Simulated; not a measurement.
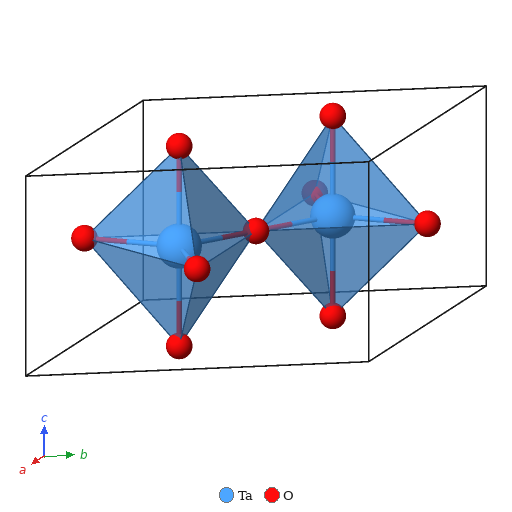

System: Ta₂O₅, space group P6/mmm (No. 191) (cell built by us, not taken from a database). The picture shows the cell.

Input of the run:
```
crystal:
  lattice:
    - [6.6193305886, 2.89e-08, 0.0]
    - [-3.3096653193, 5.7325084313, 0.0]
    - [0.0, 0.0, 3.9009935187]
  atoms:
    - { symbol: Ta, position: [0.3333333333, 0.6666666667, 0.5] }
    - { symbol: Ta, position: [0.6666666667, 0.3333333333, 0.5] }
    - { symbol: O, position: [0.3333333333, 0.6666666667, 0.0] }
    - { symbol: O, position: [0.0, 0.5, 0.5] }
    - { symbol: O, position: [0.5, 0.5, 0.5] }
    - { symbol: O, position: [0.5, 0.0, 0.5] }
    - { symbol: O, position: [0.6666666667, 0.3333333333, 0.0] }
basis:
  ecutwfc: 420
kpoints:
  mp_grid: { grid: [6, 6, 8] }
hamiltonian:
  xc: pbe
scf:
  occupations: { method: fixed }
output:
  eigenvalues: true
phonons:
  method: dfpt
  dielectric: true
  rigid_motions: translations
  eigenvectors: true
  qmesh: [1, 1, 2]
  temperatures: { t_max: 1000, t_step: 100 }
  qpath:
    path:
      - [[0.0, 0.0, 0.0], [0.5, 0.0, 0.0], [0.33333333, 0.33333333, 0.0], [0.0, 0.0, 0.0], [0.0, 0.0, 0.5], [0.5, 0.0, 0.5], [0.33333333, 0.33333333, 0.5], [0.0, 0.0, 0.5]]
      - [[0.5, 0.0, 0.5], [0.5, 0.0, 0.0]]
      - [[0.33333333, 0.33333333, 0.5], [0.33333333, 0.33333333, 0.0]]
    npoints: 8
```

Command:
```bash
dft run input.yaml --threads 4 --pin off --max-ram 8192MiB --backend cpu --events-out ev --progress --plain --runs-dir out
```

Method: harmonic phonon frequencies at the irreducible points of a q mesh with atoms at rest in the given cell, q in fractions of the reciprocal cell vectors, no long-range term at q = 0, imaginary frequencies are negative, the first points where there are many; plane waves with PAW datasets. Level: PBE, no spin polarisation.

```csv
setting,value
wave cutoff,420 eV
k mesh,6×6×8
occupations,fixed
pressure,0 GPa
phonon method,linear response
q mesh,1×1×2
```

Predict the phonon frequencies at several wave vectors (in fractions of the reciprocal vectors of the given cell).

Imaginary modes appear at (0 0 0) and (0 0 −0.5), the softest at 42.7i cm⁻¹, so the structure is dynamically unstable. The highest mode among the wave vectors computed lies at 1020.0 cm⁻¹, at (0 0 −0.5) (at the zone centre itself the field of polar modes is left out).

```
        at  frequency (cm⁻¹)
   (0 0 0)             -42.7
   (0 0 0)             -42.7
   (0 0 0)               0.0
   (0 0 0)               0.0
   (0 0 0)               0.0
   (0 0 0)              36.1
   (0 0 0)              60.5
   (0 0 0)              64.6
   (0 0 0)             213.0
   (0 0 0)             213.0
   (0 0 0)             289.2
   (0 0 0)             289.2
   (0 0 0)             311.0
   (0 0 0)             311.0
   (0 0 0)             312.7
   (0 0 0)             312.7
   (0 0 0)             476.8
   (0 0 0)             535.0
   (0 0 0)             685.6
   (0 0 0)             685.6
   (0 0 0)             989.7
(0 0 -0.5)             -17.9
(0 0 -0.5)             -17.9
(0 0 -0.5)              21.9
(0 0 -0.5)              21.9
(0 0 -0.5)              56.2
(0 0 -0.5)             231.7
(0 0 -0.5)             232.6
(0 0 -0.5)             232.6
(0 0 -0.5)             276.5
(0 0 -0.5)             276.5
(0 0 -0.5)             277.8
(0 0 -0.5)             288.1
(0 0 -0.5)             288.1
(0 0 -0.5)             377.7
(0 0 -0.5)             413.5
(0 0 -0.5)             413.5
(0 0 -0.5)             593.5
(0 0 -0.5)             661.0
(0 0 -0.5)             661.0
(0 0 -0.5)             930.9
(0 0 -0.5)            1020.0
```

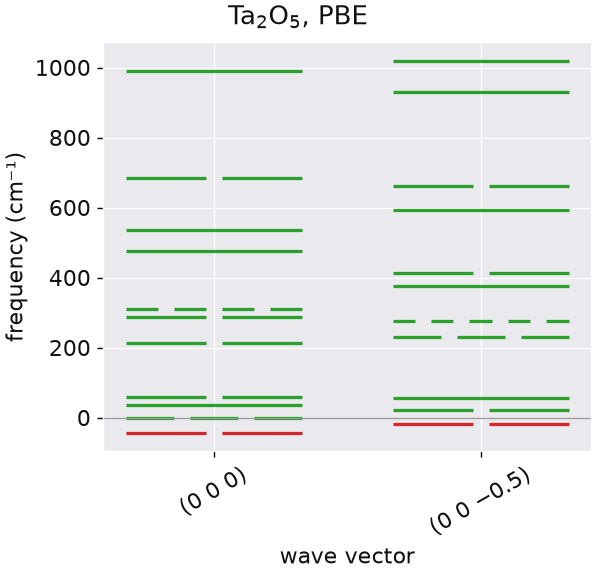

Imaginary frequencies are drawn as negative.

Caveats: vibrations at or below zero.

Time and hardware: the PBE phonon run behind this took 5 min on 4 threads of Arm Neoverse V1, with a peak memory of 3 GiB. The host was shared, so the time is rough. The program was a development build.
